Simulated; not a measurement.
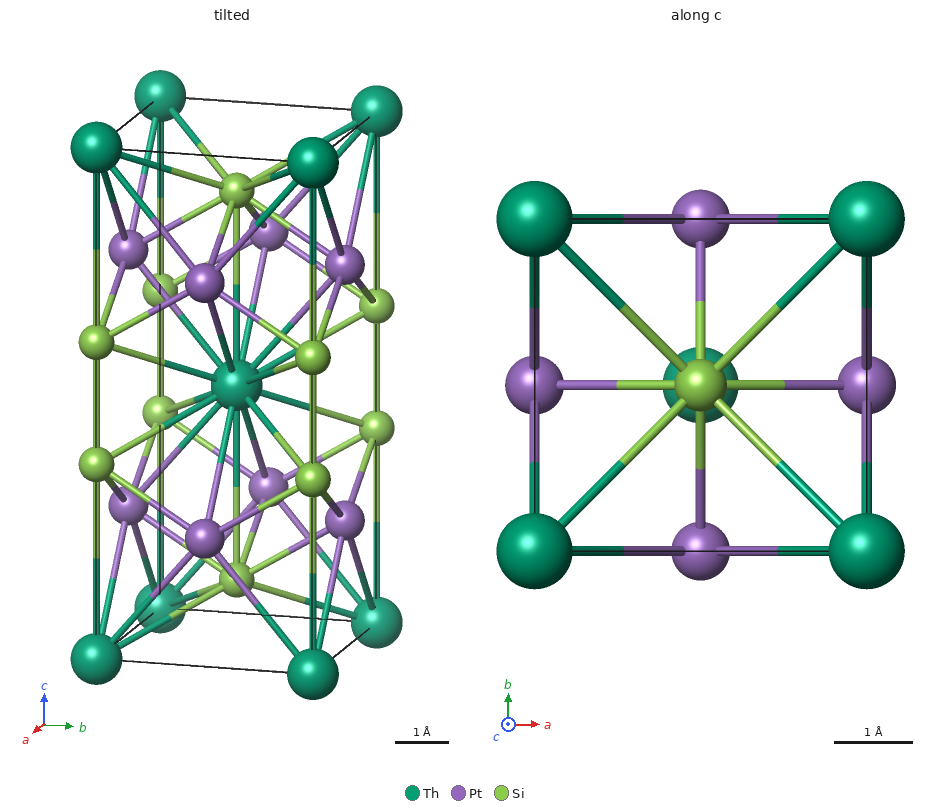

Structure drawing (ball-and-stick), viewed slightly off an axis and along the c axis. The conventional unit cell is drawn as a box.

ThSi$_{2}$Pt$_{2}$, ThCr₂Si₂ type, space group I4/mmm (No. 139), a = 4.269 Å, b = 4.269 Å, c = 9.960 Å, α = 90.00°, β = 90.00°, γ = 90.00°. The structure was taken from a structure type known for this compound. Earlier steps of the study may have refined or changed the cell and positions. The program was used for an electronic-structure calculation on it.

This one geometry was computed with an electronic-structure code (DFT, plane waves, PAW) at five levels of theory: PBE, PBE with spin-orbit coupling, PBEsol, r2SCAN and LDA.

Q: Which level gives the highest pressure at this volume, and what does that say about its equilibrium volume?

A: Highest: PBE (0.0 GPa) and PBE with spin-orbit coupling (-0.4 GPa), which points to the largest equilibrium volume. Lowest, with the smallest volume: LDA (-8.1 GPa). Levels within 0.5 GPa of each other can't be told apart.

Q: How does the band gap change with the level of theory?

A: All levels give a metal.

Q: Collect the results in a table.

A:
| level | cutoff (eV) | k-mesh of the run's cell | gap (eV) | pressure (GPa) |
| --- | --- | --- | --- | --- |
| PBE | 420 | 10×10×10 | metal | 0.0 |
| PBE with spin-orbit coupling | 420 | 10×10×10 | metal | -0.4 |
| PBEsol | 420 | 10×10×10 | metal | -5.2 |
| r2SCAN | 500 | 10×10×10 | metal | -2.1 |
| LDA | 420 | 10×10×10 | metal | -8.1 |

Gaps are taken on the k-mesh, the band path or extra points of each run.

Wall-clock times with 5 atoms in the input: PBEsol single point, 6.8 s; LDA single point, 6.8 s; r2SCAN single point, 17 s; PBE single point, 39 s; PBE single point with spin-orbit coupling, 71 s. They ran on 4 threads of Arm Neoverse V1. Launch command: `dft run input.yaml --threads 4 --pin off --max-ram 8192MiB --backend cpu --events-out ev --progress --plain --runs-dir out`. The times give a sense of scale, and aren't a controlled comparison. The hosts were shared with other jobs. The program was a development build.
